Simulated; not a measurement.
The input:

```
crystal:
  lattice:
    - [4.0047632116, 0.0, 0.0]
    - [0.0, 4.0047632116, 0.0]
    - [0.0, 0.0, 25.0119080289]
  atoms:
    - { symbol: Pt, position: [0.5, 0.0, 0.2998571717] }
    - { symbol: Pt, position: [0.0, 0.5, 0.2998571717] }
    - { symbol: Sc, position: [0.0, 0.0, 0.379914303] }
    - { symbol: Pt, position: [0.5, 0.5, 0.379914303] }
    - { symbol: Pt, position: [0.5, 0.0, 0.4599714343] }
    - { symbol: Pt, position: [0.0, 0.5, 0.4599714343] }
    - { symbol: Sc, position: [0.0, 0.0, 0.5400285657] }
    - { symbol: Pt, position: [0.5, 0.5, 0.5400285657] }
    - { symbol: Pt, position: [0.5, 0.0, 0.620085697] }
    - { symbol: Pt, position: [0.0, 0.5, 0.620085697] }
    - { symbol: Sc, position: [0.0, 0.0, 0.7001428283] }
    - { symbol: Pt, position: [0.5, 0.5, 0.7001428283] }
basis:
  ecutwfc: 420
kpoints:
  mp_grid: { grid: [9, 9, 1] }
hamiltonian:
  xc: pbe
scf:
  occupations: { method: gaussian, width: 0.1 }
output:
  forces: true
  eigenvalues: true
  write_density: true
  write_potential: true
  elf: true
  volumetric_format: npy
efield:
  axis: 3
  dipole_correction: true
  ramp_width: 0.04
```

Command:
```bash
dft run input.yaml --threads 4 --pin off --max-ram 10240MiB --backend cpu --events-out ev --progress --plain --runs-dir out
```

What does the potential across the slab give for the work function?

The work function is 4.54 eV at the right face and 5.24 eV at the left. The vacuum level is 0.70 eV higher at the left than at the right, so the slab carries a dipole along its normal; the ramp in the vacuum, at or near the edge of the plot, is the dipole correction that keeps each side flat. The outermost atoms are 10.0 Å apart, which leaves 15.0 Å of vacuum in a cell 25.0 Å high.

The atoms aren't at rest in this cell (largest force 0.8 eV/Å), so the relaxed material can differ. Spin-orbit coupling is left out, which matters for Pt.

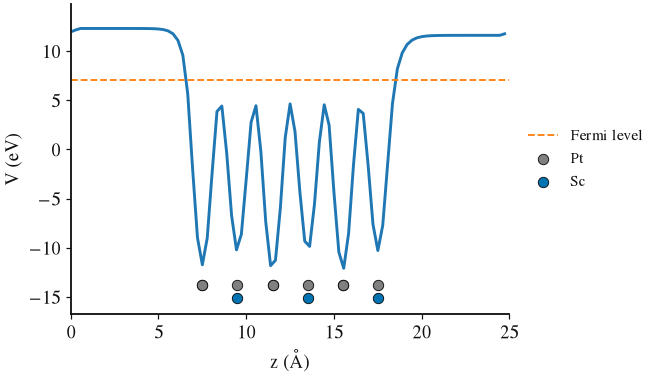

Plane-averaged electrostatic potential energy of an electron across the slab; circles at the bottom mark the heights of the atoms.

Timing: the PBE single point behind this (12 atoms in its input) took 33 s of wall time on 4 threads of Arm Neoverse V1, with a peak memory of 1.4 GiB. The host was shared, so the time is rough. The program was a development build.
